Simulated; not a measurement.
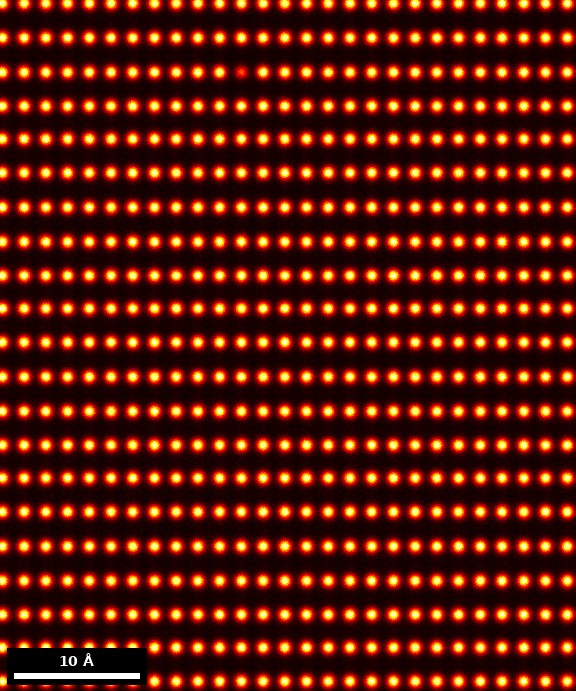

Dark-field STEM-like image of HfB (P-3m1, No. 164) along [210]. The image is simulated as a sum over atoms of Z^1.7, blurred by a 0.78 Å probe (no channelling). The probe carries 15 % of its weight in a tail 2.5 times as wide. Shot noise was added.

The sample is 2 repeats (12.0 Å) thick. One point defect was put into the perfect crystal, without relaxing the atoms around it. Brightness is counted from the darkest point of the image. Host structure: the geometry relaxed with DFT PBE, scalar-relativistic, plane waves, PAW; the starting structure was generated, so it need not be a known form of this composition.

Where is the defect (in Å from the left and the top edge), and what does its contrast suggest?

At about 19 Å from the left and 6 Å from the top. The column is dimmer, which points to a vacancy or a lighter atom. The column holds 2 atoms (Hf) through the sample, and one Hf atom is missing, so its peak drops to about 50 % of that of its equals.

The PBE cell relaxation behind this (10 atoms in its input) needed 5.8 min of wall time on one thread of Arm Neoverse V1, with a peak memory of 0.7 GiB. The host was shared, and the program was a development build.
